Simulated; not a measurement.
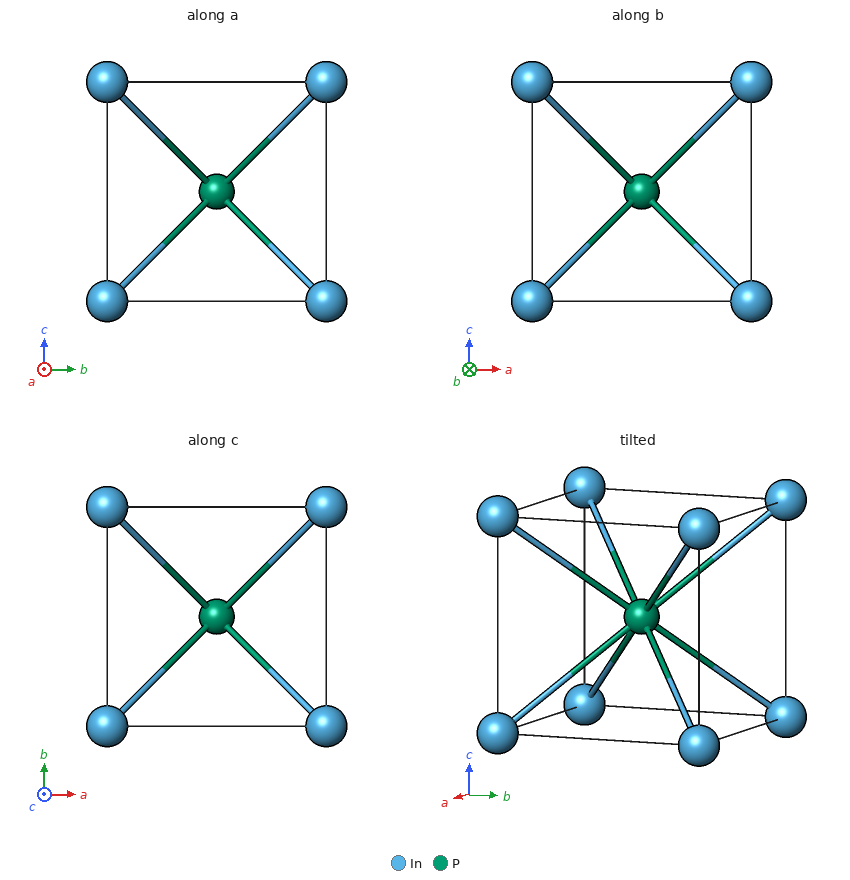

A ball-and-stick rendering, viewed along the a axis, along the b axis, along the c axis and slightly off an axis. The edges of the conventional unit cell are marked.

Lattice parameters: a = 3.405 Å, b = 3.405 Å, c = 3.405 Å, α = 90.00°, β = 90.00°, γ = 90.00°. Put a along x and b in the xy plane.

Write down what is shown as a POSCAR file.

```
In P
1.0
     3.405    0.000    0.000
     0.000    3.405    0.000
     0.000    0.000    3.405
In P
1 1
Direct
  0.0000 0.0000 0.0000
  0.5000 0.5000 0.5000
```

Provenance: a structure type filled with these elements by a generator (whether the compound takes this form wasn't checked). Earlier steps of the study, as a rule a relaxation of our own, may have changed the cell and positions, so they can lie some per cent off the listed ones. The program was used for an electronic-structure calculation on it.

Timing: a run of the PBE single point behind this (2 atoms in its input) took 0.7 s on one thread of Intel Xeon 6975P-C (Granite Rapids), with a peak memory of 0.34 GiB. The host was shared with other jobs. The program was a development build.
